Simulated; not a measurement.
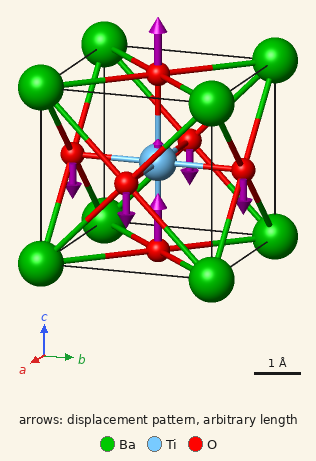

Lattice vibrations of a crystal of BaTiO$_{3}$ (a generated structure) at a fixed volume, space group Pm-3m (No. 221), at the zone centre. The optical levels lie at 226i (×3), 180 (×3), 299 (×3), 473 (×3) cm⁻¹. One mode is drawn. The purple arrows give the relative displacements of the atoms. A ball-and-stick model of the cell of the calculation, seen slightly off an axis.

These are results of an electronic-structure code, DFT r2SCAN, scalar-relativistic, plane waves, PAW, not measurements. Settings: plane-wave cutoff 500 eV; k-point mesh 8 × 8 × 8; occupations fixed; no spin polarisation.

Frequencies are those without the non-analytic (LO–TO) term.

Which of these frequencies is the drawn mode's?

Answer. The level at 473 cm⁻¹. This is the T₁u mode (triply degenerate; one member of the set is drawn), the highest optical level (1 lower level is imaginary, so the structure is unstable), infrared-active by symmetry. The Ba atoms hardly move; it stretches short O–Ti bonds (2.00 Å); the kinetic energy is shared as O 95 %, Ti 5 %. Its infrared intensity is 3.2 (D/Å)²/amu for the set.

Time and hardware: the r2SCAN phonon run behind this took 3.1 min of wall time on 2 threads of AMD EPYC 9R45 (Zen 5), with a peak memory of 4.4 GiB. The command was `dft run input.yaml --threads 2 --pin off --max-ram 7168MiB --backend cpu --events-out ev --progress --plain --runs-dir out`. The host was shared, and the program was a development build.
